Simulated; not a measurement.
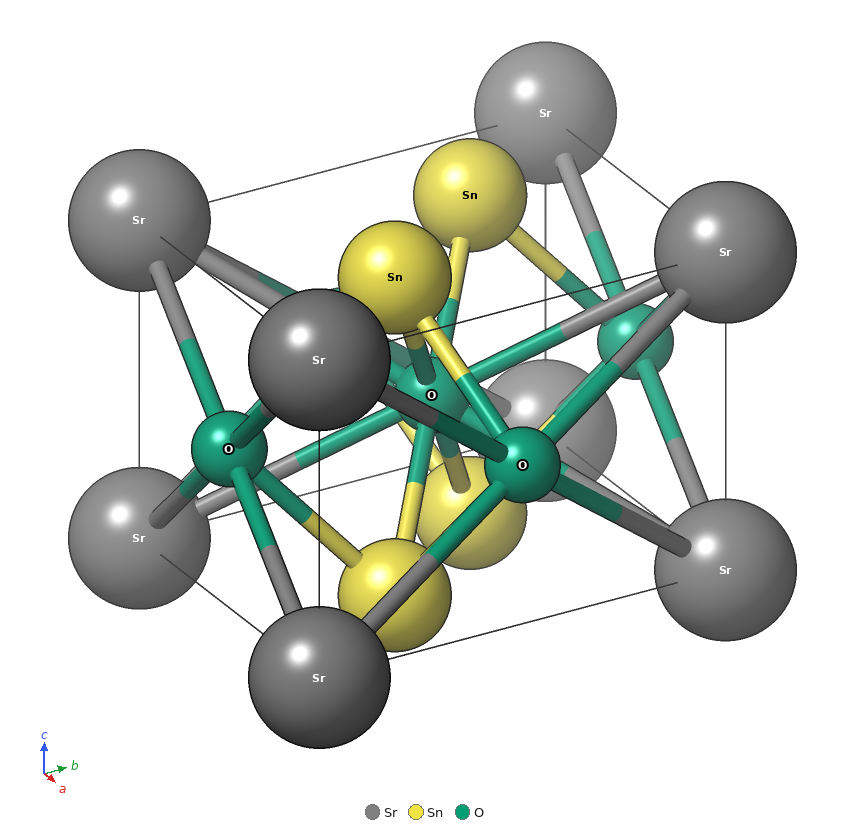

Ball-and-stick representation of a periodic structure, projected slightly off an axis. One conventional unit cell is framed, with atoms on its boundary repeated. Cell: a = 6.11 Å, b = 6.11 Å, c = 3.33 Å, α = 90.00°, β = 90.00°, γ = 120.00°.

The structure comes from a structure type filled with these elements by a generator (whether the compound takes this form wasn't checked). Earlier steps of the study may have refined or changed the cell and positions. A calculation with the program used it as input.

Q: Give a description of the structure.

A: The structure is one of SrSn2O3. Space group P6/mmm (No. 191), lattice primitive hexagonal. The structure type is CeCo₃B₂ type. With Z = 1, the cell contains 1 Sr, 2 Sn, 3 O. Each Sn has six O in a trigonal prismatic arrangement at about 2.4 Å. Each O has four Sr and four Sn in a distorted cubic arrangement (about 3.5 Å to Sr, 2.4 Å to Sn). The bonds build a three-dimensional framework.

Theory: DFT PBE, scalar-relativistic, plane waves, PAW. Numerical settings: 420 eV cutoff, a 6×6×12 grid in reciprocal space, Gaussian smearing of 0.1 eV, no spin polarisation.

Q: Does it come out as a metal, or with a gap?

A: No gap: in this calculation bands cross the Fermi level.

Q: What net charge does each kind of atom have (Bader)?

A: Sr +1.25 e; Sn +1.29 e; O -1.28 e.

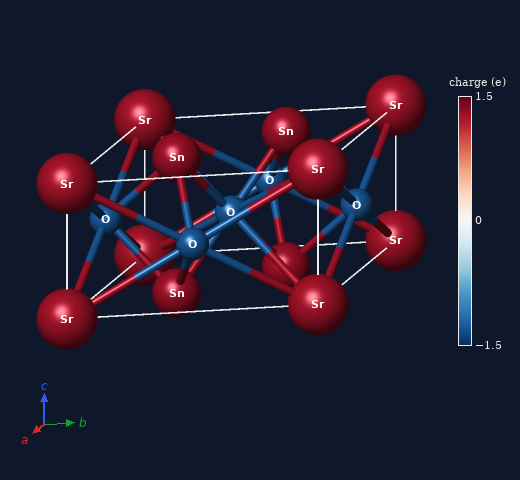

The atoms coloured by those charges. The run's cell of 6 atoms is drawn.

Q: Does this geometry sit at a stationary point of the energy?

A: Yes. All forces vanish to within 0.01 eV/Å. The pressure is 0.0 GPa, close to zero.

The PBE single point behind this (6 atoms in its input) took 1.8 min of wall time on one thread of AMD EPYC (Zen 3), with a peak memory of 0.62 GiB. Command: `dft run input.yaml --threads 1 --pin off --max-ram 2560MiB --backend cpu --events-out ev --progress --plain --runs-dir out`. The host was shared, so the time is rough. The program was a development build.
